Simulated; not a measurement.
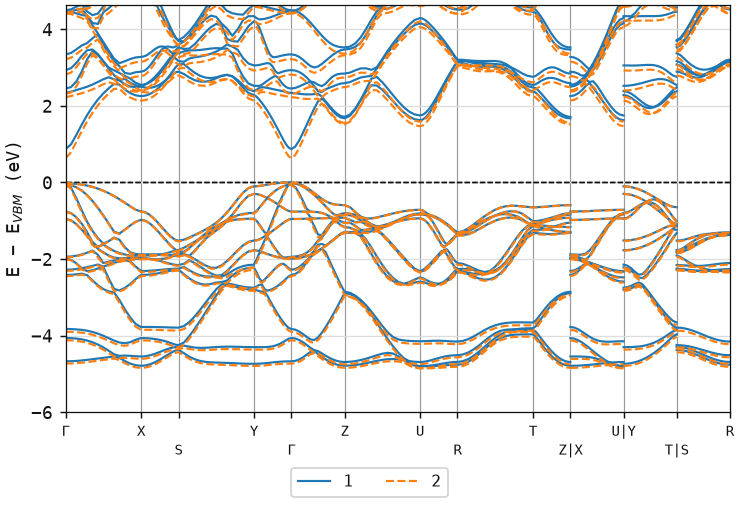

Band structures of Zn$_{3}$CdTe$_{4}$, space group Pmm2, 8 atoms in the cell, by two methods on the same cell. Each is counted from its own valence-band top.

**Which curve is which? The methods: LDA, PBE.**

1 is PBE; 2 is LDA. PBE gives a gap of 0.87 eV along the path and LDA gives a gap of 0.63 eV along the path.

Settings. PBE: DFT PBE, scalar-relativistic, plane waves, PAW, no spin polarisation, 6×4×6 k mesh, 420 eV cutoff. LDA: DFT LDA, scalar-relativistic, plane waves, PAW, no spin polarisation, 6×4×6 k mesh, 420 eV cutoff, Gaussian smearing of 0.02 eV.

The structure is an invented one, so it need not be a known or stable phase. Spin-orbit coupling is left out, which matters for Te.

Cost: two timed runs behind this (inputs of 8 atoms) needed 5.1 min of wall time each, on one thread of Intel Xeon 6975P-C (Granite Rapids). The hosts were shared with other jobs. The program was a development build.
